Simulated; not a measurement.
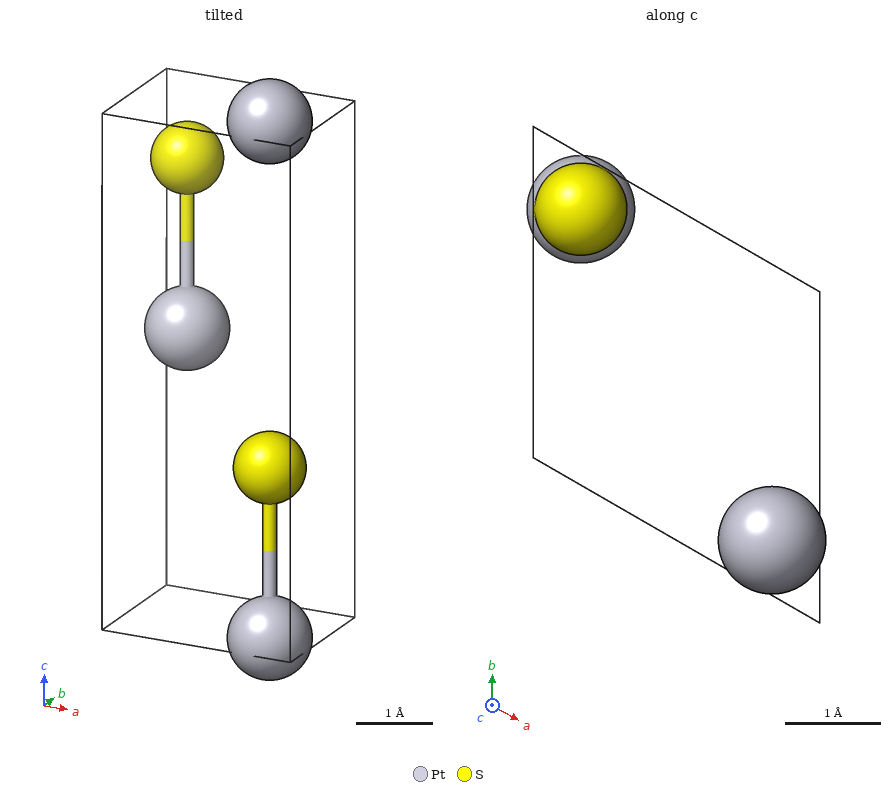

View slightly off an axis and along the c axis, drawn as a ball-and-stick model. The frame is the simulation cell; atoms at its boundary are shown with their periodic copies.

The input file of the run:
```yaml
crystal:
  lattice:
    - [1.7432044069, -3.0181045544, 0.0]
    - [1.7432044069, 3.0181045544, 0.0]
    - [0.0, 0.0, 6.9609172784]
  atoms:
    - { symbol: Pt, position: [0.8332705129, 0.1667294871, 1.0227881952] }
    - { symbol: Pt, position: [0.1667294871, 0.8332705129, 0.5227881952] }
    - { symbol: S, position: [0.1666485925, 0.8333514075, 0.8522118048] }
    - { symbol: S, position: [0.8333514075, 0.1666485925, 0.3522118048] }
kpoints:
  mp_grid: { grid: [12, 12, 4] }
  band_path:
    path:
      - [0.0, 0.0, 0.0]
      - [0.5, -0.5, 0.0]
      - [0.6665996108, -0.3334003892, 0.0]
      - [0.3334003892, 0.3334003892, 0.0]
      - [0.0, 0.0, -0.5]
      - [0.3334003892, 0.3334003892, -0.5]
      - [0.6665996108, -0.3334003892, -0.5]
      - [0.5, -0.5, -0.5]
      - [0.5, 0.0, 0.0]
    npoints: 1
hamiltonian:
  xc: r2scan
  dispersion: rvv10
scf:
  occupations: { method: fermi_dirac, width: 0.03 }
  n_extra_bands: 5
output:
  forces: true
  stress: true
  eigenvalues: true
  write_density: true
  write_potential: true
  elf: true
  volumetric_format: npy
```
Run as:
```sh
dft run input.yaml --threads 2 --pin off --max-ram 29491MiB --backend cpu --events-out ev --progress --plain --runs-dir out
```

The calculation: DFT, r2SCAN+rVV10, plane waves, PAW, with an energy cutoff of 500 eV, a 12×12×4 grid in reciprocal space, Fermi-Dirac smearing of 0.03 eV, no spin polarisation.

### Does it come out as a metal, or with a gap?

A metal: bands cross the Fermi level.

### How far is the cell from zero pressure?

The computed pressure is 0.0 GPa, close to zero.

Provenance: a structure type filled with these elements by a generator (whether the compound takes this form wasn't checked). Earlier steps of the study may have refined or changed the cell and positions. It was the input of a calculation with the program.

Cost: the r2SCAN+rVV10 single point behind this (4 atoms in its input) took 26 s of wall time on 2 threads of AMD EPYC 7R13 (Zen 3), with a peak memory of 0.84 GiB. The host was shared, so the time is rough. The program was a development build.
